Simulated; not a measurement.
Geometry relaxation, with input and output: MoSi₂ (part 1 of 2)

System: MoSi₂ (I4₁/amd, 6 atoms in the cell).
Method: DFT PBE, scalar-relativistic, plane waves, PAW, no spin polarisation.

The structure was made by swapping elements on the sites of another compound; it need not be a known phase. It belongs to a series of runs on one base structure; here: ThSi2 type (I4_1/amd, No. 141). Figures and captions count atoms from 1; the log counts them from 0 in places.

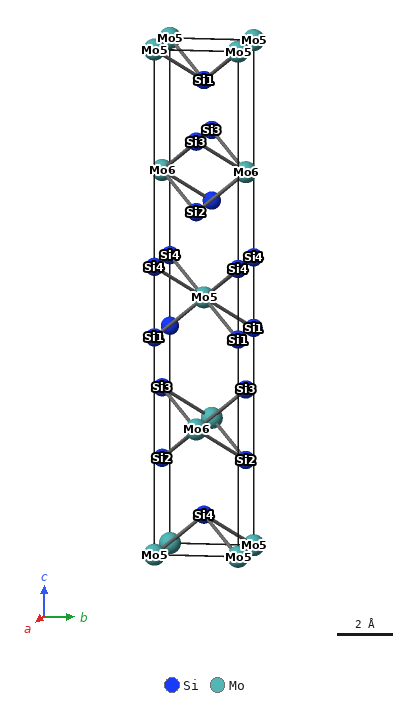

**Figure 1.** The input geometry (ball-and-stick view of the cell 2 times as large as that of the calculation, set on its symmetry axes, seen slightly off an axis; atoms are numbered from 1 in the order of the input).

Input file
```yaml
crystal:
  lattice:
    - [-1.5699560092, 1.5699560092, 9.4064124046]
    - [1.5699560092, -1.5699560092, 9.4064124046]
    - [1.5699560092, 1.5699560092, -9.4064124046]
  atoms:
    - { symbol: Si, position: [0.4301692365, 0.4301692365, 0.0] }
    - { symbol: Si, position: [0.1801692365, 0.6801692365, 0.5] }
    - { symbol: Si, position: [0.3198307635, 0.8198307635, 0.5] }
    - { symbol: Si, position: [0.5698307635, 0.5698307635, 0.0] }
    - { symbol: Mo, position: [0.0, 0.0, 0.0] }
    - { symbol: Mo, position: [0.75, 0.25, 0.5] }
basis:
  ecutwfc: 420
kpoints:
  mp_grid: { grid: [16, 16, 16] }
hamiltonian:
  xc: pbe
scf:
  occupations: { method: gaussian, width: 0.1 }
output:
  forces: true
  stress: true
  eigenvalues: true
relax:
  adjacent_minimum: "off"
  f_tol: 0.01
  max_steps: 80
  cell: { stress_tol: 0.05 }
```

Run as:
```bash
dft run input.yaml --threads 1 --pin off --max-ram 2560MiB --backend cpu --events-out ev --progress --plain --runs-dir out
```

Output
```
basis.fft_grid_basis auto: the FFT boxes are laid along the combinations [[1, 0, 1], [0, 1, 1], [0, 0, 1]] of the cell's own vectors, 3.140, 3.140 and 9.665 Å long. The dense box has 24×24×72 points. Along the cell's own vectors, as sized, it would have 72×72×72, 9.00 times as many. Of the 16 symmetry operations that the crystal satisfies within crystal.symmetry.tolerance (time reversal apart; of a slab, those that keep its plane) the dense box along the cell's own vectors carries 16, and the one as laid loses 12 of those. basis.fft_grid_basis: typed keeps the cell's own vectors: state it where this run's energies or levels are differenced outside the engine with another run's, or held beside a run that keeps those vectors.
Engine: dft, x86_64-unknown-linux-gnu
Pseudopotentials: kind: paw
Pseudopotential: Si, paw, valence charge 4, recommended cutoff 420 eV (normal), Si.paw
Pseudopotential: Mo, paw, valence charge 14, recommended cutoff 420 eV (normal), Mo.paw
Functional definition: PBE
  parameter kappa = 0.804
  parameter beta = 0.06672455060314922
  exchange = pbe_x(kappa = kappa, mu = beta*pi^2/3)
  correlation = pbe_c(beta = beta)
Crystal: 6 atoms, lattice volume = 92.738 Å³
Basis set: ecut = 420 eV, 1835 PW (Γ), FFT grids on a1+a3, a2+a3, a3, exchange–correlation on 48×48×144 points (8 copies of the dense FFT grid, shifted against one another)
Bands: 28, of which v1, the nominal top of the filled ones, is band 22 counted from 1 (21 counted from 0)
Symmetry: 16 space group operations
Space group: I41/amd (ITA 141), of the structure as read, at distance tolerance 4.5e-5 Å
k-points: 349 of 4096
Non-local potential: Si, projectors of the file, l = 0: 2, l = 1: 2, l = 2: 2
Non-local potential: Mo, projectors of the file, l = 0: 3, l = 1: 2, l = 2: 2, l = 3: 1
PAW form: soft (Blöchl's): semilocal exchange-correlation on the pseudo side does not see the compensation charge
PAW one-centre angular grid: Si, 110 points (default); XC on 64 Gauss nodes
PAW one-centre angular grid: Mo, 590 points (default); XC on 64 Gauss nodes
Initial density: superposition of atomic densities (neutral atoms: chi_scale 0, normalization atom), corrected by the library's trained network
Initial wavefunctions: pseudopotential atomic-orbital guess
Functional: x = pbe(κ = 0.804, μ = 0.2195149727645171), c = pbe(β = 0.06672455060314922)
SCF iter   1: F=—  HF=-12454.489719 eV  |F-HF|=—  |Δ(HF+E_count)|=         —  Δρ=7.85e-3  dr2=7.44e-2  ethr=1.77e-3  ⟨swp⟩=6.5  Hψ=45475  notcnv=0
preconditioner: auto → Kerker (q_TF=auto, 2.409 Å⁻¹)  [metal: Δε(μ)=0.000 eV  Ē_g=6.075 eV  σ=0.100 eV  W_gap=0.00  n_scr=22 (ndim 8)  ℏωp=20.4 eV  f_vac=0.000  D(μ)=5.82/eV (n_scr^D=62)]
SCF iter   2: F=—  HF=-12454.479654 eV  |F-HF|=—  |Δ(HF+E_count)|=   1.01e-2  Δρ=4.06e-3  dr2=1.87e-2  ethr=1.69e-4  ⟨swp⟩=1.0  Hψ=12564  notcnv=0  defer=1
SCF iter   3: F=—  HF=-12454.476285 eV  |F-HF|=—  |Δ(HF+E_count)|=   3.37e-3  Δρ=6.31e-4  dr2=4.66e-4  ethr=4.26e-5  ⟨swp⟩=2.2  Hψ=13289  notcnv=0  defer=1
SCF iter   4: F=—  HF=-12454.476256 eV  |F-HF|=—  |Δ(HF+E_count)|=   2.85e-5  Δρ=1.19e-4  dr2=1.61e-5  ethr=1.06e-6  ⟨swp⟩=2.2  Hψ=14293  notcnv=0  defer=1
SCF iter   5: F=—  HF=-12454.476276 eV  |F-HF|=—  |Δ(HF+E_count)|=   1.95e-5  Δρ=3.67e-5  dr2=1.52e-6  ethr=3.65e-8  ⟨swp⟩=2.2  Hψ=15417  notcnv=0  defer=1
SCF iter   6: F=-12454.476275 eV  HF=-12454.476275 eV  |F-HF|=6.84e-10  |Δ(HF+E_count)|=   1.01e-7  Δρ=5.05e-6  dr2=2.81e-8  ethr=2.27e-10  ⟨swp⟩=6.9  Hψ=46163  notcnv=0
SCF 1 converged in 6 iterations: F = -12454.476275 eV  dr2 = 2.81e-8
  greatest PAW one-centre occupation: 0.998 electrons in one spin orbital (limit 2), on the Mo atom at site 5 (counted from 0), in its partial waves of l = 0
relax step   1: F+E_penalty+E_count = -12454.47627544 eV  Δ(F+E_penalty+E_count) = +0.000e0 eV  max|allowed force component| = 1.596e-1 eV/Å  Δτ_max = 0.0000 Å  P = +0.116 GPa  Ω = 92.738 Å³  (6 SCF iters, dr2 threshold 1.00e-7 eV, accepted)
Crystal: 6 atoms, lattice volume = 92.546 Å³
Basis set: ecut = 420 eV, 1843 PW (Γ), FFT grids on a1+a3, a2+a3, a3, exchange–correlation on 48×48×144 points (8 copies of the dense FFT grid, shifted against one another)
Initial density: handed on by an earlier stage of this run
Initial wavefunctions: those handed on with the density
iter 1 solved again at ethr=1.63e-6 eV; its pass at ethr=3.10e-3 eV (dr2=7.15e-4 eV) is discarded
SCF iter   1: F=—  HF=-12454.481978 eV  |F-HF|=—  |Δ(HF+E_count)|=         —  Δρ=8.84e-4  dr2=6.30e-4  ethr=1.63e-6  ⟨swp⟩=2.0  Hψ=56774  notcnv=0
preconditioner: auto → Kerker (q_TF=auto, 2.410 Å⁻¹)  [metal: Δε(μ)=0.002 eV  Ē_g=6.054 eV  σ=0.100 eV  W_gap=0.01  n_scr=22 (ndim 8)  ℏωp=20.4 eV  f_vac=0.000  D(μ)=6.12/eV (n_scr^D=62)]
SCF iter   2: F=—  HF=-12454.481911 eV  |F-HF|=—  |Δ(HF+E_count)|=   6.76e-5  Δρ=4.77e-4  dr2=1.71e-4  ethr=1.43e-6  ⟨swp⟩=1.0  Hψ=9772  notcnv=0
SCF iter   3: F=—  HF=-12454.481916 eV  |F-HF|=—  |Δ(HF+E_count)|=   4.92e-6  Δρ=7.04e-5  dr2=3.49e-6  ethr=3.88e-7  ⟨swp⟩=2.4  Hψ=13588  notcnv=0
iter 4 did not close the SCF: its close was put off for the readings that it lacked (scf_convergence_deferred on its scf_iter line)
SCF iter   4: F=-12454.481916 eV  HF=-12454.481916 eV  |F-HF|=1.74e-8  |Δ(HF+E_count)|=   1.33e-7  Δρ=9.88e-6  dr2=9.93e-8  ethr=7.93e-9  ⟨swp⟩=2.3  Hψ=14658  notcnv=0
iter 5 did not close the SCF: its close was put off for the readings that it lacked (scf_convergence_deferred on its scf_iter line)
SCF iter   5: F=-12454.481916 eV  HF=-12454.481916 eV  |F-HF|=6.76e-9  |Δ(HF+E_count)|=   1.06e-9  Δρ=2.62e-6  dr2=1.26e-8  ethr=2.26e-10  ⟨swp⟩=2.5  Hψ=17153  notcnv=0
SCF iter   6: F=-12454.481916 eV  HF=-12454.481916 eV  |F-HF|=2.69e-10  |Δ(HF+E_count)|=  5.82e-10  Δρ=7.17e-7  dr2=5.72e-10  ethr=2.87e-11  ⟨swp⟩=1.9  Hψ=25227  notcnv=0
SCF 2 converged in 6 iterations: F = -12454.481916 eV  dr2 = 5.72e-10
relax step   2: F+E_penalty+E_count = -12454.48191588 eV  Δ(F+E_penalty+E_count) = -5.640e-3 eV  max|allowed force component| = 6.824e-2 eV/Å  Δτ_max = 0.0077 Å  P = +0.270 GPa  Ω = 92.546 Å³  energy of the carried Pulay correction = +3.818e-5 eV  (6 SCF iters, dr2 threshold 6.00e-7 eV, accepted)
Crystal: 6 atoms, lattice volume = 92.693 Å³
iter 1 solved again at ethr=2.59e-6 eV; its pass at ethr=3.10e-3 eV (dr2=1.14e-3 eV) is discarded
SCF iter   1: F=—  HF=-12454.482763 eV  |F-HF|=—  |Δ(HF+E_count)|=         —  Δρ=6.31e-4  dr2=1.15e-3  ethr=2.59e-6  ⟨swp⟩=1.3  Hψ=40837  notcnv=0
preconditioner: auto → Kerker (q_TF=auto, 2.410 Å⁻¹)  [metal: Δε(μ)=0.005 eV  Ē_g=6.039 eV  σ=0.100 eV  W_gap=0.03  n_scr=22 (ndim 8)  ℏωp=20.4 eV  f_vac=0.000  D(μ)=6.21/eV (n_scr^D=70)]
SCF iter   2: F=—  HF=-12454.482629 eV  |F-HF|=—  |Δ(HF+E_count)|=   1.34e-4  Δρ=3.16e-4  dr2=3.31e-4  ethr=2.59e-6  ⟨swp⟩=1.0  Hψ=9772  notcnv=0
SCF iter   3: F=—  HF=-12454.482566 eV  |F-HF|=—  |Δ(HF+E_count)|=   6.31e-5  Δρ=4.51e-5  dr2=5.04e-6  ethr=7.52e-7  ⟨swp⟩=2.2  Hψ=13035  notcnv=0
SCF iter   4: F=—  HF=-12454.482584 eV  |F-HF|=—  |Δ(HF+E_count)|=   1.81e-5  Δρ=1.49e-5  dr2=2.27e-7  ethr=1.15e-8  ⟨swp⟩=2.1  Hψ=13914  notcnv=0
iter 5 did not close the SCF: its close was put off for the readings that it lacked (scf_convergence_deferred on its scf_iter line)
SCF iter   5: F=-12454.482584 eV  HF=-12454.482584 eV  |F-HF|=4.09e-9  |Δ(HF+E_count)|=   2.05e-8  Δρ=2.84e-6  dr2=1.35e-8  ethr=5.15e-10  ⟨swp⟩=2.3  Hψ=14673  notcnv=0
SCF iter   6: F=-12454.482584 eV  HF=-12454.482584 eV  |F-HF|=0.00e0  |Δ(HF+E_count)|=  4.22e-10  Δρ=7.29e-7  dr2=5.30e-10  ethr=3.06e-11  ⟨swp⟩=1.7  Hψ=26926  notcnv=0
SCF 3 converged in 6 iterations: F = -12454.482584 eV  dr2 = 5.30e-10
relax step   3: F+E_penalty+E_count = -12454.48258395 eV  Δ(F+E_penalty+E_count) = -6.681e-4 eV  max|allowed force component| = 2.440e-3 eV/Å  Δτ_max = 0.0046 Å  P = -0.178 GPa  Ω = 92.693 Å³  energy of the carried Pulay correction = +8.955e-6 eV  (6 SCF iters, dr2 threshold 2.91e-7 eV, accepted)
Crystal: 6 atoms, lattice volume = 92.551 Å³
iter 1 solved again at ethr=1.09e-7 eV; its pass at ethr=3.10e-3 eV (dr2=4.78e-5 eV) is discarded
SCF iter   1: F=—  HF=-12454.482679 eV  |F-HF|=—  |Δ(HF+E_count)|=         —  Δρ=1.53e-4  dr2=4.53e-5  ethr=1.09e-7  ⟨swp⟩=2.0  Hψ=48084  notcnv=0
preconditioner: auto → Kerker (q_TF=auto, 2.410 Å⁻¹)  [metal: Δε(μ)=0.002 eV  Ē_g=6.046 eV  σ=0.100 eV  W_gap=0.01  n_scr=22 (ndim 8)  ℏωp=20.4 eV  f_vac=0.000  D(μ)=6.21/eV (n_scr^D=70)]
SCF iter   2: F=—  HF=-12454.482693 eV  |F-HF|=—  |Δ(HF+E_count)|=   1.37e-5  Δρ=7.46e-5  dr2=9.65e-6  ethr=1.03e-7  ⟨swp⟩=1.0  Hψ=9772  notcnv=0
SCF iter   3: F=—  HF=-12454.482691 eV  |F-HF|=—  |Δ(HF+E_count)|=   1.51e-6  Δρ=1.46e-5  dr2=2.49e-7  ethr=2.19e-8  ⟨swp⟩=1.8  Hψ=11423  notcnv=0
iter 4 did not close the SCF: its close was put off for the readings that it lacked (scf_convergence_deferred on its scf_iter line)
SCF iter   4: F=-12454.482691 eV  HF=-12454.482691 eV  |F-HF|=2.69e-9  |Δ(HF+E_count)|=   2.90e-8  Δρ=2.60e-6  dr2=8.15e-9  ethr=5.66e-10  ⟨swp⟩=2.2  Hψ=12843  notcnv=0
iter 5 did not close the SCF: its close was put off for the readings that it lacked (scf_convergence_deferred on its scf_iter line)
SCF iter   5: F=-12454.482691 eV  HF=-12454.482691 eV  |F-HF|=1.26e-10  |Δ(HF+E_count)|=  2.26e-10  Δρ=5.48e-7  dr2=4.83e-10  ethr=1.85e-11  ⟨swp⟩=2.4  Hψ=14209  notcnv=0
SCF iter   6: F=-12454.482691 eV  HF=-12454.482691 eV  |F-HF|=9.09e-12  |Δ(HF+E_count)|=  1.09e-11  Δρ=1.34e-7  dr2=2.61e-11  ethr=1.10e-12  ⟨swp⟩=1.0  Hψ=25647  notcnv=0
SCF 4 converged in 6 iterations: F = -12454.482691 eV  dr2 = 2.61e-11
relax step   4: F+E_penalty+E_count = -12454.48269120 eV  Δ(F+E_penalty+E_count) = -1.073e-4 eV  max|allowed force component| = 4.496e-4 eV/Å  Δτ_max = 0.0011 Å  P = +0.009 GPa  Ω = 92.551 Å³  energy of the carried Pulay correction = +3.714e-5 eV  (6 SCF iters, dr2 threshold 8.27e-8 eV, accepted)
Initial wavefunctions: pseudopotential atomic-orbital guess (no wavefunctions were taken with the density)
iter 1 solved again at ethr=1.05e-7 eV; its pass at ethr=3.10e-3 eV (dr2=4.63e-5 eV) is discarded
SCF iter   1: F=—  HF=-12454.482642 eV  |F-HF|=—  |Δ(HF+E_count)|=         —  Δρ=1.05e-5  dr2=1.34e-8  ethr=1.05e-7  ⟨swp⟩=3.3  Hψ=72392  notcnv=0
eigensolver tolerance schedule: the retry pair's looser diagonalisation over-reported the residual by 3446.82 of it (diagonalisation noise at 0.13 of the residual, at the tolerance the schedule requests for it); recorded, not acted on — ethr = c·dr2/N_el stays at c = 1.0e-1
SCF iter   2: F=—  HF=-12454.482661 eV  |F-HF|=—  |Δ(HF+E_count)|=   1.96e-5  Δρ=5.38e-6  dr2=3.22e-9  ethr=3.05e-11  ⟨swp⟩=3.0  Hψ=20013  notcnv=0
iter 3 did not close the SCF: its close was put off for the readings that it lacked (scf_convergence_deferred on its scf_iter line)
SCF iter   3: F=-12454.482661 eV  HF=-12454.482661 eV  |F-HF|=8.73e-11  |Δ(HF+E_count)|=   7.39e-9  Δρ=5.50e-7  dr2=4.67e-11  ethr=7.31e-12  ⟨swp⟩=3.0  Hψ=18148  notcnv=0
iter 4 did not close the SCF: its close was put off for the readings that it lacked (scf_convergence_deferred on its scf_iter line)
SCF iter   4: F=-12454.482661 eV  HF=-12454.482661 eV  |F-HF|=3.64e-12  |Δ(HF+E_count)|=  9.09e-11  Δρ=1.03e-7  dr2=3.68e-12  ethr=1.00e-12  ⟨swp⟩=1.0  Hψ=9772  notcnv=0
iter 5 did not close the SCF: its close was put off for the readings that it lacked (scf_convergence_deferred on its scf_iter line)
SCF iter   5: F=-12454.482661 eV  HF=-12454.482661 eV  |F-HF|=1.82e-12  |Δ(HF+E_count)|=  5.46e-12  Δρ=2.28e-8  dr2=2.47e-13  ethr=1.00e-12  ⟨swp⟩=1.0  Hψ=9772  notcnv=0
iter 6 did not close the SCF: its close was put off for the readings that it lacked (scf_convergence_deferred on its scf_iter line)
SCF iter   6: F=-12454.482661 eV  HF=-12454.482661 eV  |F-HF|=3.64e-12  |Δ(HF+E_count)|=  1.82e-12  Δρ=4.00e-9  dr2=1.28e-14  ethr=1.00e-12  ⟨swp⟩=1.0  Hψ=9772  notcnv=0
SCF iter   7: F=-12454.482661 eV  HF=-12454.482661 eV  |F-HF|=0.00e0  |Δ(HF+E_count)|=    0.00e0  Δρ=9.43e-10  dr2=1.29e-15  ethr=1.00e-12  ⟨swp⟩=1.1  Hψ=21104  notcnv=0
SCF 5 converged in 7 iterations: F = -12454.482661 eV  dr2 = 1.29e-15
relax step   5: F+E_penalty+E_count = -12454.48266127 eV  Δ(F+E_penalty+E_count) = +2.992e-5 eV  max|allowed force component| = 4.329e-4 eV/Å  Δτ_max = 0.0000 Å  P = +0.009 GPa  Ω = 92.551 Å³  stress off target by 1.03e-2 GPa  SCF on the basis re-selected at this cell (its energy is not comparable with the rows above)  (7 SCF iters)
```

Run time: the PBE cell relaxation behind this (6 atoms in its input) needed 2.2 min of wall time on one thread of Intel Xeon 6975P-C (Granite Rapids), with a peak memory of 0.95 GiB. The host was shared with other jobs. The program was a development build.
